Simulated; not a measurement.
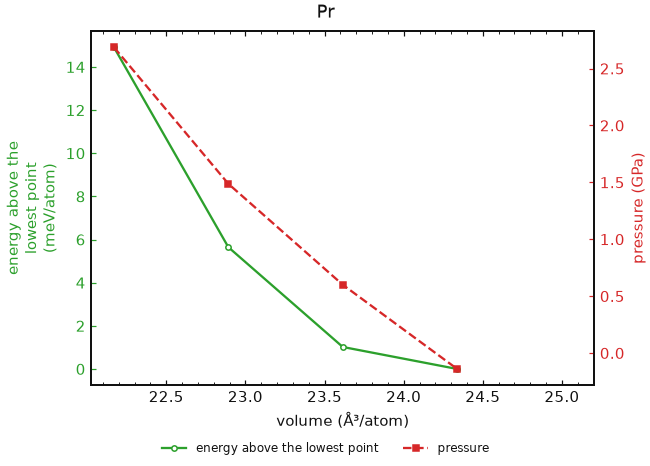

Plotted: energy above the lowest point and pressure against volume for Pr, space group Fm-3m (No. 225) (one of a set of cubic test structures, which need not be the stable phase).

Calculation (development build): equation of state of a cubic crystal from periodic Kohn-Sham density functional theory without spin, third-order Birch-Murnaghan fit to the free energies; pressure of the converged LAPW basis. Level: r2SCAN.

- structure type: fcc
- atoms in cell: 1
- space group number: 225
- lattice centring: face-centred primitive
- k mesh: 13×13×13
- occupation method: Fermi–Dirac
- occupation width: 0.1 eV
- datasets: all-electron LAPW
- density tolerance: 1e−09 eV
- bands: 25
- dirac inner shells: no
- nucleus: point
- search for lower states: default

The point at volume 25.06 Å³/atom is left out of the plot. What does the calculation give there?

| volume (Å³/atom) | energy above the lowest point (meV/atom) | pressure (GPa) |
| --- | --- | --- |
| 25.06 | 2.3 | −0.860 |

Keep in mind: cubic model structure, not the ambient form; open f shell treated without spin; open f shell, state may not be the lowest.
